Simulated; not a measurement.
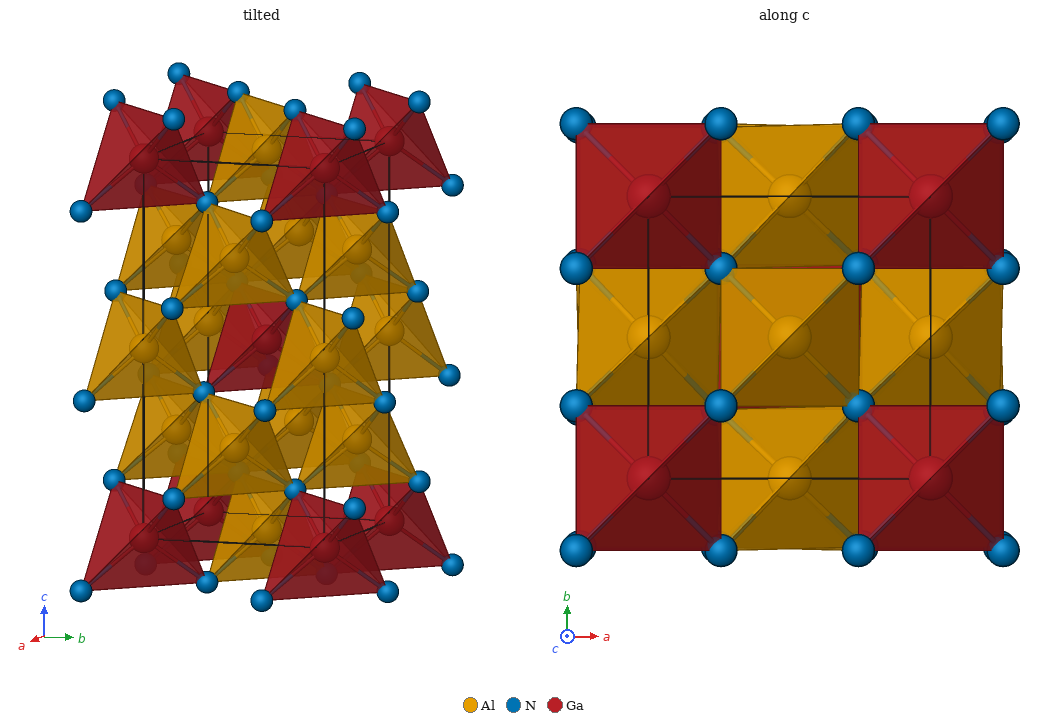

Polyhedral drawing of the structure, looking slightly off an axis and along the c axis. The outline marks the conventional unit cell. Some atoms of the next cells are drawn as well.

Al3GaN4, space group I-42m (No. 121), a = 4.402 Å, b = 4.402 Å, c = 8.800 Å, α = 90.00°, β = 90.00°, γ = 90.00°. It goes back to a structure type filled with these elements by a generator (whether the compound takes this form wasn't checked). Earlier steps of the study, as a rule a relaxation of our own, may have changed the cell and positions, so they can lie some per cent off the listed ones. It was run through an electronic-structure code as a DFT input.

This one geometry was computed with an electronic-structure code (DFT, plane waves, PAW) at five levels of theory: PBE, PBE0, HSE06, r2SCAN and PBE with spin-orbit coupling. It was relaxed beforehand with r2SCAN.

Q: Which level gives the highest pressure at this volume, and what does that say about its equilibrium volume?

A: Highest: PBE (5.0 GPa) and PBE with spin-orbit coupling (5.0 GPa), which points to the largest equilibrium volume. Lowest, with the smallest volume: PBE0 (-0.6 GPa) and HSE06 (-0.5 GPa). Levels within 0.5 GPa of each other can't be told apart.

Q: How does the band gap change with the level of theory?

A: PBE with spin-orbit coupling: a gap of 3.40 eV, indirect; PBE: a gap of 3.41 eV, indirect; r2SCAN: a gap of 3.98 eV, indirect; HSE06: a gap of 4.61 eV, indirect; PBE0: a gap of 5.34 eV, indirect.

Q: Collect the results in a table.

A:
| level | cutoff (eV) | k-mesh of the run's cell | gap (eV) | pressure (GPa) |
| --- | --- | --- | --- | --- |
| PBE | 420 | 8×8×8 | 3.41 | 5.0 |
| PBE0 | 420 | 6×6×6 | 5.34 | -0.6 |
| HSE06 | 420 | 6×6×6 | 4.61 | -0.5 |
| r2SCAN | 500 | 8×8×8 | 3.98 | 0.0 |
| PBE with spin-orbit coupling | 420 | 8×8×8 | 3.40 | 5.0 |

Gaps are taken on the k-mesh, the band path or extra points of each run.

Cost: 5 timed runs behind this (inputs of 8 atoms) took 5.5 s to 2.2 min of wall time each (median 23 s), on 4 threads of Arm Neoverse V2. Among them: PBE band structure, 5.5 s; r2SCAN single point, 10 s; HSE06 single point, 2.2 min; PBE0 single point, 2.2 min. Launch command: `dft run input.yaml --threads 4 --pin off --max-ram 6451MiB --backend cpu --events-out ev --progress --plain --runs-dir out`. Each time covers all that its run computed. The hosts were shared with other jobs. The program was a development build.
